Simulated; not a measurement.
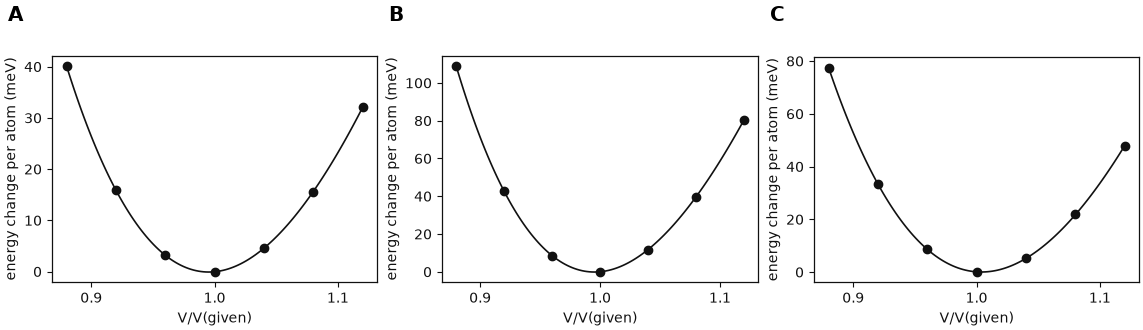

Each panel shows the energy change per atom against V/V(given) for one of these solids: Co, Pm-3m (No. 221), 12.3 Å³/atom; La, Pm-3m (No. 221), 38.8 Å³/atom; P, Fm-3m (No. 225), 14.8 Å³/atom.

How it was computed, with an electronic-structure code: plane-wave DFT, scalar-relativistic PAW made under PBE with cores redone for the functional, no dispersion; the given relaxed cell is scaled uniformly, energy at zero smearing counts from the unscaled cell, pressure at the given Fermi-Dirac smearing is positive in compression. Level: RPBE, no spin polarisation.

**Which panel belongs to which solid?**

A is La (energy change per atom from 0.00 meV to 40.12 meV, V0 38.63 Å³/atom, B0 20.5 GPa); B is Co (energy change per atom from 0 meV to 109 meV, V0 12.2 Å³/atom, B0 169 GPa); C is P (energy change per atom from 0.00 meV to 77.49 meV, V0 14.83 Å³/atom, B0 90.9 GPa).

For Co, limits of the calculation: held non-magnetic: a magnetic state may lie lower.

Time and hardware: 21 timed runs behind this (RPBE equation of state) needed 0.57 to 1.4 s of wall time each (median 0.81 s), on 2 threads of Intel Xeon Platinum 8488C (Sapphire Rapids), where recorded. Some hosts were shared, so the times are rough. The program was a development build.
